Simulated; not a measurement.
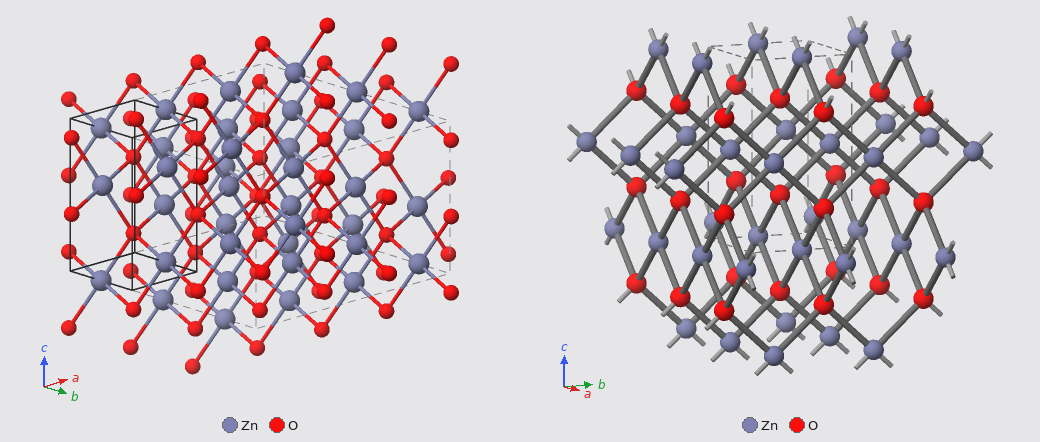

Left: the structure. Right: its underlying net. Nodes are coloured by element. Edges to nodes outside the piece are drawn as stubs.

ZnO (space group P4_2/mmc, No. 131): the end point of a relaxation with DFT PBE, scalar-relativistic, plane waves, PAW; the starting structure was generated, so it need not be a known form of this composition.

Bonds are taken as O–Zn below 2.3 Å. Simplification: prune 0- and 1-connected atoms, fold 2-connected ones into links.

The result is a binodal (4,4)-connected, three-periodic net: O is a 4-connected node; Zn is a 4-connected node, in the ratio 1:1. It is the pts net, known from cooperite, PtS. It is a single net, without interpenetration.

| node | links | point symbol | coordination sequence |
| --- | --- | --- | --- |
| O | 4 | 4²·8⁴ | 4 10 24 42 64 90 124 162 204 250 |
| Zn | 4 | 4²·8⁴ | 4 10 24 42 64 92 124 162 204 252 |

Run time: the PBE cell relaxation behind this (4 atoms in its input) needed 68 s on one thread of Arm Neoverse V2, with a peak memory of 0.52 GiB. The host was shared, so the time is rough. The program was a development build.
